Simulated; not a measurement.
CoSi₂ (space group P6/mmm, No. 191). Coordinates: the end point of a relaxation at fixed volume with the program, DFT PBEsol, scalar-relativistic, plane waves, PAW; the starting structure was generated, so it need not be a known form of this composition.

Space group P6/mmm (No. 191). a = 4.088 Å, b = 4.088 Å, c = 2.463 Å, α = 90.00°, β = 90.00°, γ = 120.00°
```csv
atom,site,symmetry,x,y,z
Co,1a,6/mmm,0.0000,0.0000,0.0000
Si,2d,-6m2,0.3333,0.6667,0.5000
```

Describe the stacking along c, with columns A (0, 0), B (1/3, 2/3), C (2/3, 1/3) of the hexagonal mesh.

Co(A) – Si(B)+Si(C) (two layers in 2.46 Å).

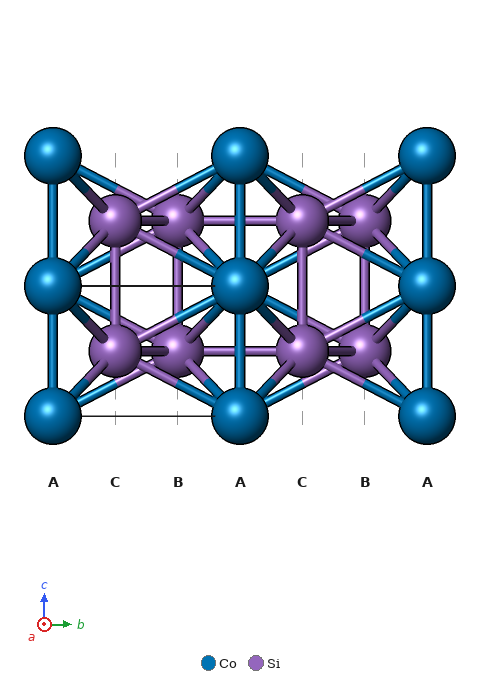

The picture looks along a close-packed row of the hexagonal mesh; c points upwards. The dashed lines mark the three columns A (0, 0), B (1/3, 2/3) and C (2/3, 1/3). The sequence starts with the first layer at or above the cell's origin.

The PBEsol fixed-volume relaxation behind this (3 atoms in its input) needed 22 s (wall time) on 4 threads of Arm Neoverse N1. The host was shared, and the program was a development build.
